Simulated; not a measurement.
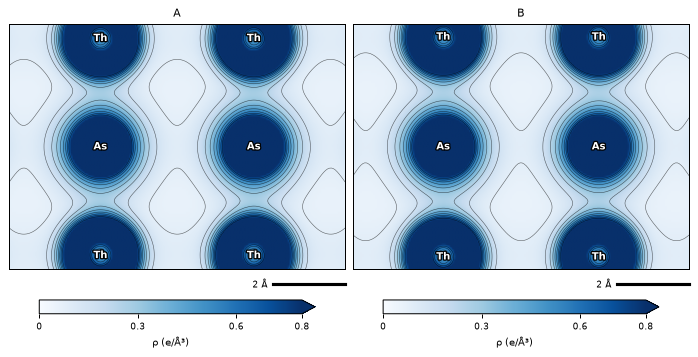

ThAs. The valence charge density (pseudo) of two cells that differ in size, on the (11̄0) plane of each (indices in the axes of the calculation cell), at one length scale and on one colour scale; one has 26.8 and the other 27.9 Å³ an atom.

Theory: DFT HSE06, scalar-relativistic, plane waves, PAW.

Core electrons are frozen (PAW), and the valence fields are smoothed inside the atomic spheres.

The larger cell:

```xyz
2
Lattice="0.0000 3.0316 3.0316 3.0316 0.0000 3.0316 3.0316 3.0316 0.0000" Properties=species:S:1:pos:R:3 pbc="T T T"
Th    3.0316    3.0316    3.0316
As    0.0000    0.0000    0.0000
```

The smaller cell: a = 4.232 Å, b = 4.232 Å, c = 4.232 Å, α = 60.00°, β = 60.00°, γ = 60.00°.

Which is the denser cell? Describe the effect of the change.

Panel A is the smaller cell, by 4 % in volume. From the larger cell to the smaller, the shortest Th–As contact goes from 3.03 to 2.99 Å, and the density at its midpoint from 0.26 to 0.28 e/Å³; the pressure goes from −3.9 to 0.0 GPa.

Cost: of two timed runs behind this (HSE06 single point; inputs of 2 atoms), the shorter needed 24 s of wall time and the longer 2.8 min, on 4 threads of Arm Neoverse V1. The hosts were shared, and the program was a development build.
